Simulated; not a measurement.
**Geometry relaxation, with input and output: Fe (part 1 of 2)**

The run: geometry relaxation of Fe (Pm-3m, 1 atom in the cell). Method and program: DFT, PBE, PAW with the program's default frozen-core files, scalar-relativistic, spin-polarised.

The structure was built on a prototype by a generator; it need not be a known phase. Its volume is 1.09 times that of the source entry. It belongs to a series of runs on one base structure; here: sc relaxed under pressure, PAW files. Figures and captions count atoms from 1; the log counts them from 0 in places.

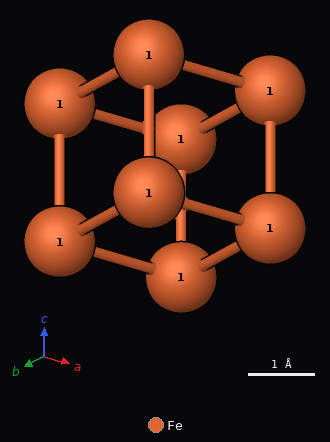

**Figure 1.** The structure as given in the input (ball-and-stick view of the cell of the calculation, seen at an oblique angle; atoms are numbered from 1 in the order of the input). Near neighbours in the crystal (not all of them lie inside the picture): Fe has 6 Fe at 2.32 Å.

### Key numbers

| quantity | value |
| --- | --- |
| outcome | converged |
| space group (tolerance 0.01 Å) | Pm-3m (221) |
| electrons treated | 16 |
| free energy | −4479.7236 eV |
| Fermi energy | 15.172 eV |
| net moment of the cell | 2.42 μB |
| integrated absolute moment | 2.49 μB |
| pressure | −1.90 GPa |
| final volume | 13.53 Å³ |
| largest force (length of the vector) at the end | under 0.001 eV/Å |
| final cell | a = 2.383 Å, b = 2.383 Å, c = 2.383 Å, α = 90.00°, β = 90.00°, γ = 90.00° |
| hardware | 2 threads of Arm Neoverse V1, 24 GiB of memory available, shared host |
| wall time | 21 s (CPU time 39 s) |
| peak memory | 0.33 GiB |

### The input
```yaml
crystal:
  lattice:
    - [2.3155325493, 0.0, 0.0]
    - [0.0, 2.3155325493, 0.0]
    - [0.0, 0.0, 2.3155325493]
  atoms:
    - { symbol: Fe, position: [0.0, 0.0, 0.0], spin: 2.5 }
magnetization:
  spin_polarized: true
kpoints:
  mp_grid: { grid: [16, 16, 16] }
scf:
  occupations: { method: fermi_dirac, width: 0.1 }
hamiltonian:
  xc: pbe
  pseudopotentials: { kind: paw }
output:
  forces: true
  stress: true
  eigenvalues: true
relax:
  f_tol: 0.005
  max_steps: 40
  cell: { p_target: -1.9, stress_tol: 0.03 }
```

Launch command:
```bash
dft run input.yaml --threads 2 --pin off --max-ram 7168MiB --backend cpu --events-out ev --progress --plain --runs-dir out
```

### What the program printed
```
Engine: dft, aarch64-unknown-linux-gnu
Pseudopotentials: kind: paw
Pseudopotential: Fe, paw, valence charge 16, recommended cutoff 420 eV (normal), Fe.paw
Functional definition: PBE
  parameter kappa = 0.804
  parameter beta = 0.06672455060314922
  exchange = pbe_x(kappa = kappa, mu = beta*pi^2/3)
  correlation = pbe_c(beta = beta)
Crystal: 1 atoms, lattice volume = 12.415 Å³
Basis set: ecut = 420 eV, 251 PW (Γ), exchange–correlation on 32×32×32 points (8 copies of the dense FFT grid, shifted against one another)
Bands: 14, of which v1, the nominal top of the filled ones, is band 8 counted from 1 (7 counted from 0)
Symmetry: 48 space group operations
Space group: Pm-3m (ITA 221), of the structure as read, at distance tolerance 2.3e-5 Å
Magnetic group: BNS 221.92 (UNI 1594), of the structure as read, at distance tolerance 2.3e-5 Å
k-points: 165 of 4096
Non-local potential: Fe, projectors of the file, l = 0: 3, l = 1: 2, l = 2: 3, l = 3: 1
PAW form: soft (Blöchl's): semilocal exchange-correlation on the pseudo side does not see the compensation charge
PAW one-centre angular grid: Fe, 590 points (default); XC on 64 Gauss nodes
Initial density: superposition of atomic densities (chi_scale 0.1, normalization cell)
Starting moments: Σ|m| = 2.5 μB on 1 of 1 site
Initial wavefunctions: pseudopotential atomic-orbital guess
Functional: x = pbe(κ = 0.804, μ = 0.2195149727645171), c = pbe(β = 0.06672455060314922)
SCF iter   1: F=—  HF=-4479.107116 eV  |F-HF|=—  |Δ(HF+E_count)|=         —  Δρ=6.88e-2 (↑4.05e-2 ↓6.88e-2)  dr2=7.15e-1  dr2_m=9.55e-2  M=2.345 μB ∫|m|=2.371 μB  β_m=0.30  ethr=3.10e-3  ⟨swp⟩=4.7  Hψ=22120  notcnv=0
Mixer restart at iter 1: flushing history
preconditioner: auto → none  [metal: Δε(μ)=0.004 eV  Ē_g=13.861 eV  σ=0.100 eV  W_gap=0.01  n_scr=6 (ndim 8)  ℏωp=29.8 eV  f_vac=0.000  D(μ)=1.06/eV (n_scr^D=18)  sad-step TF]
SCF iter   2: F=—  HF=-4478.985943 eV  |F-HF|=—  |Δ(HF+E_count)|=   1.21e-1  Δρ=3.75e-2 (↑1.64e-2 ↓3.75e-2)  dr2=3.76e-2  dr2_m=7.77e-2  M=2.371 μB ∫|m|=2.404 μB  β_m=0.38  ethr=3.10e-3  ⟨swp⟩=2.1  Hψ=9045  notcnv=0  defer=122
SCF iter   3: F=—  HF=-4479.356575 eV  |F-HF|=—  |Δ(HF+E_count)|=         —  Δρ=1.84e-2 (↑1.44e-2 ↓1.84e-2)  dr2=8.62e-3  dr2_m=2.65e-2  M=2.344 μB ∫|m|=2.388 μB  β_m=0.38  ethr=2.35e-4  ⟨swp⟩=2.5  Hψ=7382  notcnv=0  defer=129
Mixer restart at iter 3: flushing history
SCF iter   4: F=—  HF=-4479.529320 eV  |F-HF|=—  |Δ(HF+E_count)|=   1.73e-1  Δρ=1.21e-2 (↑8.87e-3 ↓1.21e-2)  dr2=6.63e-3  dr2_m=1.02e-2  M=2.322 μB ∫|m|=2.371 μB  β_m=0.69  ethr=5.39e-5  ⟨swp⟩=2.4  Hψ=8488  notcnv=0  defer=131
SCF iter   5: F=—  HF=-4479.694211 eV  |F-HF|=—  |Δ(HF+E_count)|=   1.65e-1  Δρ=3.61e-3 (↑2.90e-3 ↓3.61e-3)  dr2=5.25e-4  dr2_m=1.06e-3  M=2.271 μB ∫|m|=2.333 μB  β_m=0.85  ethr=4.15e-5  ⟨swp⟩=2.2  Hψ=9716  notcnv=0  defer=131
SCF iter   6: F=—  HF=-4479.698510 eV  |F-HF|=—  |Δ(HF+E_count)|=   4.30e-3  Δρ=2.07e-3 (↑2.03e-3 ↓2.07e-3)  dr2=1.46e-3  dr2_m=1.52e-5  M=2.264 μB ∫|m|=2.328 μB  β_m=0.72  ethr=3.28e-6  ⟨swp⟩=2.3  Hψ=8629  notcnv=0  defer=116
SCF iter   7: F=—  HF=-4479.698800 eV  |F-HF|=—  |Δ(HF+E_count)|=   2.89e-4  Δρ=1.78e-3 (↑1.78e-3 ↓6.04e-4)  dr2=4.38e-4  dr2_m=4.40e-5  M=2.256 μB ∫|m|=2.321 μB  β_m=0.60  ethr=3.28e-6  ⟨swp⟩=2.0  Hψ=7775  notcnv=0  defer=116
SCF iter   8: F=—  HF=-4479.698678 eV  |F-HF|=—  |Δ(HF+E_count)|=   1.22e-4  Δρ=6.20e-4 (↑6.20e-4 ↓1.87e-4)  dr2=4.90e-5  dr2_m=6.01e-6  M=2.257 μB ∫|m|=2.322 μB  β_m=0.80  ethr=2.74e-6  ⟨swp⟩=1.1  Hψ=4734  notcnv=0  defer=116
SCF iter   9: F=—  HF=-4479.698667 eV  |F-HF|=—  |Δ(HF+E_count)|=   1.07e-5  Δρ=1.08e-4 (↑1.08e-4 ↓3.35e-5)  dr2=1.57e-6  dr2_m=1.78e-7  M=2.257 μB ∫|m|=2.323 μB  β_m=0.84  ethr=3.06e-7  ⟨swp⟩=1.9  Hψ=5569  notcnv=0  defer=116
SCF iter  10: F=—  HF=-4479.698667 eV  |F-HF|=—  |Δ(HF+E_count)|=   4.44e-7  Δρ=8.50e-6 (↑8.50e-6 ↓3.37e-6)  dr2=1.25e-8  dr2_m=9.13e-10  M=2.257 μB ∫|m|=2.323 μB  β_m=0.92  ethr=9.83e-9  ⟨swp⟩=2.5  Hψ=7013  notcnv=0  defer=116
SCF iter  11: F=-4479.698667 eV  HF=-4479.698667 eV  |F-HF|=1.65e-10  |Δ(HF+E_count)|=   2.70e-9  Δρ=1.10e-6 (↑3.36e-7 ↓1.10e-6)  dr2=1.86e-10  dr2_m=2.38e-11  M=2.257 μB ∫|m|=2.323 μB  ethr=7.79e-11  ⟨swp⟩=3.6  Hψ=15710  notcnv=0
SCF 1 converged in 11 iterations: F = -4479.698667 eV  dr2 = 1.86e-10
  greatest PAW one-centre occupation: 1.002 electrons in one spin orbital (limit 2), on the Fe atom at site 0 (counted from 0), in its partial waves of l = 1
relax step   1: F+E_penalty+E_count = -4479.69866680 eV  Δ(F+E_penalty+E_count) = +0.000e0 eV  max|allowed force component| = 0.000e0 eV/Å  Δτ_max = 0.0000 Å  P = +10.122 GPa  Ω = 12.415 Å³  (11 SCF iters, dr2 threshold 1.00e-7 eV, accepted)
Crystal: 1 atoms, lattice volume = 12.893 Å³
Initial density: handed on by an earlier stage of this run
Starting moments: Σ|m| = 2.5 μB on 1 of 1 site; this step starts from the density that it was given
Initial wavefunctions: those handed on with the density
iter 1 solved again at ethr=3.51e-5 eV; its pass at ethr=3.10e-3 eV (dr2=5.62e-3 eV) is discarded
SCF iter   1: F=—  HF=-4479.720094 eV  |F-HF|=—  |Δ(HF+E_count)|=         —  Δρ=1.13e-2 (↑1.13e-2 ↓4.00e-3)  dr2=5.86e-3  dr2_m=6.42e-3  M=2.316 μB ∫|m|=2.389 μB  β_m=0.30  ethr=3.51e-5  ⟨swp⟩=1.0  Hψ=29667  notcnv=0
preconditioner: auto → none  [metal: Δε(μ)=0.020 eV  Ē_g=14.062 eV  σ=0.100 eV  W_gap=0.05  n_scr=6 (ndim 8)  ℏωp=29.3 eV  f_vac=0.000  D(μ)=0.86/eV (n_scr^D=6)]
SCF iter   2: F=—  HF=-4479.717384 eV  |F-HF|=—  |Δ(HF+E_count)|=   2.71e-3  Δρ=4.97e-3 (↑3.55e-3 ↓4.97e-3)  dr2=2.44e-4  dr2_m=2.08e-3  M=2.312 μB ∫|m|=2.384 μB  β_m=0.35  ethr=3.51e-5  ⟨swp⟩=2.2  Hψ=6829  notcnv=0
SCF iter   3: F=—  HF=-4479.718474 eV  |F-HF|=—  |Δ(HF+E_count)|=   1.09e-3  Δρ=3.39e-3 (↑3.39e-3 ↓3.13e-3)  dr2=2.26e-5  dr2_m=1.24e-3  M=2.317 μB ∫|m|=2.388 μB  β_m=0.57  ethr=1.53e-6  ⟨swp⟩=2.4  Hψ=7054  notcnv=0
SCF iter   4: F=—  HF=-4479.719343 eV  |F-HF|=—  |Δ(HF+E_count)|=   8.69e-4  Δρ=6.97e-4 (↑2.38e-4 ↓6.97e-4)  dr2=3.43e-5  dr2_m=2.30e-5  M=2.323 μB ∫|m|=2.393 μB  β_m=0.74  ethr=1.41e-7  ⟨swp⟩=2.0  Hψ=7346  notcnv=0
SCF iter   5: F=—  HF=-4479.719371 eV  |F-HF|=—  |Δ(HF+E_count)|=   2.85e-5  Δρ=8.15e-5 (↑8.15e-5 ↓2.50e-5)  dr2=8.53e-7  dr2_m=1.46e-7  M=2.325 μB ∫|m|=2.395 μB  β_m=0.86  ethr=1.41e-7  ⟨swp⟩=2.1  Hψ=6068  notcnv=0
SCF iter   6: F=—  HF=-4479.719371 eV  |F-HF|=—  |Δ(HF+E_count)|=   2.39e-8  Δρ=2.96e-5 (↑2.96e-5 ↓1.48e-5)  dr2=1.61e-7  dr2_m=8.33e-9  M=2.325 μB ∫|m|=2.395 μB  β_m=0.93  ethr=5.33e-9  ⟨swp⟩=1.1  Hψ=4695  notcnv=0
SCF iter   7: F=—  HF=-4479.719371 eV  |F-HF|=—  |Δ(HF+E_count)|=   1.43e-8  Δρ=9.20e-7 (↑9.20e-7 ↓8.12e-7)  dr2=2.78e-10  dr2_m=2.33e-12  M=2.325 μB ∫|m|=2.394 μB  β_m=0.90  ethr=1.00e-9  ⟨swp⟩=2.3  Hψ=5790  notcnv=0
SCF iter   8: F=-4479.719371 eV  HF=-4479.719371 eV  |F-HF|=2.36e-11  |Δ(HF+E_count)|=  4.46e-11  Δρ=3.70e-7 (↑3.70e-7 ↓2.77e-7)  dr2=3.06e-11  dr2_m=7.64e-13  M=2.325 μB ∫|m|=2.394 μB  ethr=1.74e-12  ⟨swp⟩=1.0  Hψ=13321  notcnv=0
SCF 2 converged in 8 iterations: F = -4479.719371 eV  dr2 = 3.06e-11
relax step   2: F+E_penalty+E_count = -4479.71937129 eV  Δ(F+E_penalty+E_count) = -2.070e-2 eV  max|allowed force component| = 0.000e0 eV/Å  Δτ_max = 0.0000 Å  P = +4.180 GPa  Ω = 12.893 Å³  energy of the carried Pulay correction = -2.844e-4 eV  (8 SCF iters, dr2 threshold 1.00e-7 eV, accepted)
Crystal: 1 atoms, lattice volume = 13.420 Å³
iter 1 solved again at ethr=4.23e-5 eV; its pass at ethr=3.10e-3 eV (dr2=6.77e-3 eV) is discarded
SCF iter   1: F=—  HF=-4479.725348 eV  |F-HF|=—  |Δ(HF+E_count)|=         —  Δρ=1.23e-2 (↑1.23e-2 ↓4.35e-3)  dr2=7.05e-3  dr2_m=7.95e-3  M=2.392 μB ∫|m|=2.469 μB  β_m=0.30  ethr=4.23e-5  ⟨swp⟩=1.1  Hψ=30295  notcnv=0
preconditioner: auto → none  [metal: Δε(μ)=0.012 eV  Ē_g=13.664 eV  σ=0.100 eV  W_gap=0.03  n_scr=6 (ndim 8)  ℏωp=28.7 eV  f_vac=0.000  D(μ)=0.86/eV (n_scr^D=6)]
SCF iter   2: F=—  HF=-4479.721938 eV  |F-HF|=—  |Δ(HF+E_count)|=   3.41e-3  Δρ=5.29e-3 (↑3.82e-3 ↓5.29e-3)  dr2=2.86e-4  dr2_m=2.47e-3  M=2.387 μB ∫|m|=2.463 μB  β_m=0.36  ethr=4.23e-5  ⟨swp⟩=2.2  Hψ=7051  notcnv=0
SCF iter   3: F=—  HF=-4479.723038 eV  |F-HF|=—  |Δ(HF+E_count)|=   1.10e-3  Δρ=3.72e-3 (↑3.72e-3 ↓3.18e-3)  dr2=4.41e-5  dr2_m=1.44e-3  M=2.392 μB ∫|m|=2.468 μB  β_m=0.61  ethr=1.79e-6  ⟨swp⟩=2.2  Hψ=7023  notcnv=0
SCF iter   4: F=—  HF=-4479.723848 eV  |F-HF|=—  |Δ(HF+E_count)|=   8.10e-4  Δρ=3.46e-4 (↑2.00e-4 ↓3.46e-4)  dr2=2.85e-5  dr2_m=2.59e-6  M=2.399 μB ∫|m|=2.473 μB  β_m=0.75  ethr=2.75e-7  ⟨swp⟩=2.0  Hψ=7150  notcnv=0
SCF iter   5: F=—  HF=-4479.723841 eV  |F-HF|=—  |Δ(HF+E_count)|=   6.77e-6  Δρ=7.46e-5 (↑3.78e-5 ↓7.46e-5)  dr2=1.15e-6  dr2_m=1.06e-7  M=2.401 μB ∫|m|=2.474 μB  β_m=0.80  ethr=1.78e-7  ⟨swp⟩=1.9  Hψ=5425  notcnv=0
SCF iter   6: F=—  HF=-4479.723841 eV  |F-HF|=—  |Δ(HF+E_count)|=   6.53e-7  Δρ=2.67e-5 (↑2.67e-5 ↓1.75e-5)  dr2=1.69e-7  dr2_m=5.40e-9  M=2.400 μB ∫|m|=2.474 μB  β_m=0.90  ethr=7.19e-9  ⟨swp⟩=2.0  Hψ=5426  notcnv=0
SCF iter   7: F=—  HF=-4479.723841 eV  |F-HF|=—  |Δ(HF+E_count)|=   5.44e-9  Δρ=1.36e-6 (↑1.36e-6 ↓1.02e-6)  dr2=4.67e-10  dr2_m=4.34e-11  M=2.400 μB ∫|m|=2.474 μB  β_m=0.92  ethr=1.05e-9  ⟨swp⟩=2.3  Hψ=5915  notcnv=0
SCF iter   8: F=-4479.723841 eV  HF=-4479.723841 eV  |F-HF|=5.46e-12  |Δ(HF+E_count)|=  1.22e-10  Δρ=3.83e-7 (↑3.83e-7 ↓1.27e-7)  dr2=1.07e-11  dr2_m=4.28e-12  M=2.400 μB ∫|m|=2.474 μB  ethr=2.92e-12  ⟨swp⟩=1.1  Hψ=13293  notcnv=0
SCF 3 converged in 8 iterations: F = -4479.723841 eV  dr2 = 1.07e-11
relax step   3: F+E_penalty+E_count = -4479.72384148 eV  Δ(F+E_penalty+E_count) = -4.470e-3 eV  max|allowed force component| = 0.000e0 eV/Å  Δτ_max = 0.0000 Å  P = -1.089 GPa  Ω = 13.420 Å³  energy of the carried Pulay correction = -5.866e-4 eV  (8 SCF iters, dr2 threshold 1.00e-7 eV, accepted)
Crystal: 1 atoms, lattice volume = 13.505 Å³
iter 1 solved again at ethr=2.02e-6 eV; its pass at ethr=3.10e-3 eV (dr2=3.24e-4 eV) is discarded
SCF iter   1: F=—  HF=-4479.723046 eV  |F-HF|=—  |Δ(HF+E_count)|=         —  Δρ=2.06e-3 (↑2.06e-3 ↓5.42e-4)  dr2=2.71e-4  dr2_m=1.87e-4  M=2.411 μB ∫|m|=2.486 μB  β_m=0.65  ethr=2.02e-6  ⟨swp⟩=2.0  Hψ=28814  notcnv=0
preconditioner: auto → none  [metal: Δε(μ)=0.025 eV  Ē_g=13.568 eV  σ=0.100 eV  W_gap=0.06  n_scr=0 (ndim 8)  ℏωp=28.6 eV  f_vac=0.000  D(μ)=0.85/eV (n_scr^D=6)]
SCF iter   2: F=—  HF=-4479.723030 eV  |F-HF|=—  |Δ(HF+E_count)|=   1.54e-5  Δρ=1.23e-3 (↑1.23e-3 ↓8.76e-4)  dr2=3.63e-4  dr2_m=4.42e-6  M=2.407 μB ∫|m|=2.482 μB  β_m=0.35  ethr=1.69e-6  ⟨swp⟩=2.1  Hψ=7217  notcnv=0
SCF iter   3: F=—  HF=-4479.722947 eV  |F-HF|=—  |Δ(HF+E_count)|=   8.34e-5  Δρ=4.53e-4 (↑4.11e-4 ↓4.53e-4)  dr2=6.70e-7  dr2_m=2.26e-5  M=2.410 μB ∫|m|=2.485 μB  β_m=0.65  ethr=1.69e-6  ⟨swp⟩=2.6  Hψ=6701  notcnv=0
SCF iter   4: F=—  HF=-4479.723008 eV  |F-HF|=—  |Δ(HF+E_count)|=   6.08e-5  Δρ=1.13e-4 (↑4.55e-5 ↓1.13e-4)  dr2=1.96e-6  dr2_m=4.35e-7  M=2.411 μB ∫|m|=2.486 μB  β_m=0.82  ethr=4.18e-9  ⟨swp⟩=2.6  Hψ=7846  notcnv=0
SCF iter   5: F=—  HF=-4479.723015 eV  |F-HF|=—  |Δ(HF+E_count)|=   7.52e-6  Δρ=2.83e-5 (↑8.68e-6 ↓2.83e-5)  dr2=9.85e-8  dr2_m=2.21e-8  M=2.412 μB ∫|m|=2.487 μB  β_m=0.91  ethr=4.18e-9  ⟨swp⟩=2.3  Hψ=7388  notcnv=0
SCF iter   6: F=-4479.723015 eV  HF=-4479.723015 eV  |F-HF|=9.13e-10  |Δ(HF+E_count)|=   3.76e-7  Δρ=5.35e-6 (↑1.83e-6 ↓5.35e-6)  dr2=2.73e-9  dr2_m=1.25e-9  M=2.412 μB ∫|m|=2.487 μB  ethr=6.16e-10  ⟨swp⟩=2.5  Hψ=16218  notcnv=0
SCF 4 converged in 6 iterations: F = -4479.723015 eV  dr2 = 2.73e-9
relax step   4: F+E_penalty+E_count = -4479.72301544 eV  Δ(F+E_penalty+E_count) = +8.260e-4 eV  max|allowed force component| = 0.000e0 eV/Å  Δτ_max = 0.0000 Å  P = -1.839 GPa  Ω = 13.505 Å³  energy of the carried Pulay correction = -6.342e-4 eV  (6 SCF iters, dr2 threshold 1.00e-7 eV, accepted)
Crystal: 1 atoms, lattice volume = 13.512 Å³
iter 1 solved again at ethr=1.37e-8 eV; its pass at ethr=3.10e-3 eV (dr2=2.19e-6 eV) is discarded
SCF iter   1: F=—  HF=-4479.722930 eV  |F-HF|=—  |Δ(HF+E_count)|=         —  Δρ=1.71e-4 (↑1.71e-4 ↓4.53e-5)  dr2=1.83e-6  dr2_m=1.30e-6  M=2.413 μB ∫|m|=2.488 μB  β_m=0.65  ethr=1.37e-8  ⟨swp⟩=2.0  Hψ=28805  notcnv=0
preconditioner: auto → none  [metal: Δε(μ)=0.018 eV  Ē_g=13.555 eV  σ=0.100 eV  W_gap=0.04  n_scr=0 (ndim 8)  ℏωp=28.6 eV  f_vac=0.000  D(μ)=0.85/eV (n_scr^D=6)]
SCF iter   2: F=—  HF=-4479.722930 eV  |F-HF|=—  |Δ(HF+E_count)|=   8.36e-8  Δρ=1.01e-4 (↑1.01e-4 ↓7.30e-5)  dr2=2.50e-6  dr2_m=2.73e-8  M=2.413 μB ∫|m|=2.487 μB  β_m=0.35  ethr=1.14e-8  ⟨swp⟩=2.1  Hψ=7210  notcnv=0
SCF iter   3: F=—  HF=-4479.722930 eV  |F-HF|=—  |Δ(HF+E_count)|=   5.60e-7  Δρ=3.80e-5 (↑3.43e-5 ↓3.80e-5)  dr2=4.97e-9  dr2_m=1.58e-7  M=2.413 μB ∫|m|=2.488 μB  β_m=0.65  ethr=1.14e-8  ⟨swp⟩=2.6  Hψ=6702  notcnv=0
SCF iter   4: F=—  HF=-4479.722930 eV  |F-HF|=—  |Δ(HF+E_count)|=   4.51e-7  Δρ=9.43e-6 (↑3.79e-6 ↓9.43e-6)  dr2=1.37e-8  dr2_m=3.00e-9  M=2.413 μB ∫|m|=2.488 μB  β_m=0.82  ethr=3.11e-11  ⟨swp⟩=2.6  Hψ=7852  notcnv=0
SCF iter   5: F=—  HF=-4479.722930 eV  |F-HF|=—  |Δ(HF+E_count)|=   5.24e-8  Δρ=2.26e-6 (↑7.73e-7 ↓2.26e-6)  dr2=7.04e-10  dr2_m=1.28e-10  M=2.413 μB ∫|m|=2.488 μB  β_m=0.91  ethr=3.11e-11  ⟨swp⟩=2.3  Hψ=7399  notcnv=0
SCF iter   6: F=-4479.722930 eV  HF=-4479.722930 eV  |F-HF|=1.00e-11  |Δ(HF+E_count)|=   2.42e-9  Δρ=4.14e-7 (↑1.38e-7 ↓4.14e-7)  dr2=1.87e-11  dr2_m=6.84e-12  M=2.413 μB ∫|m|=2.488 μB  ethr=4.40e-12  ⟨swp⟩=2.1  Hψ=14856  notcnv=0
SCF 5 converged in 6 iterations: F = -4479.722930 eV  dr2 = 1.87e-11
relax step   5: F+E_penalty+E_count = -4479.72293021 eV  Δ(F+E_penalty+E_count) = +8.523e-5 eV  max|allowed force component| = 0.000e0 eV/Å  Δτ_max = 0.0000 Å  P = -1.899 GPa  Ω = 13.512 Å³  energy of the carried Pulay correction = -6.381e-4 eV  (6 SCF iters, dr2 threshold 9.32e-9 eV, accepted)
Initial wavefunctions: pseudopotential atomic-orbital guess (no wavefunctions were taken with the density)
iter 1 solved again at ethr=1.02e-7 eV; its pass at ethr=3.10e-3 eV (dr2=1.63e-5 eV) is discarded
```
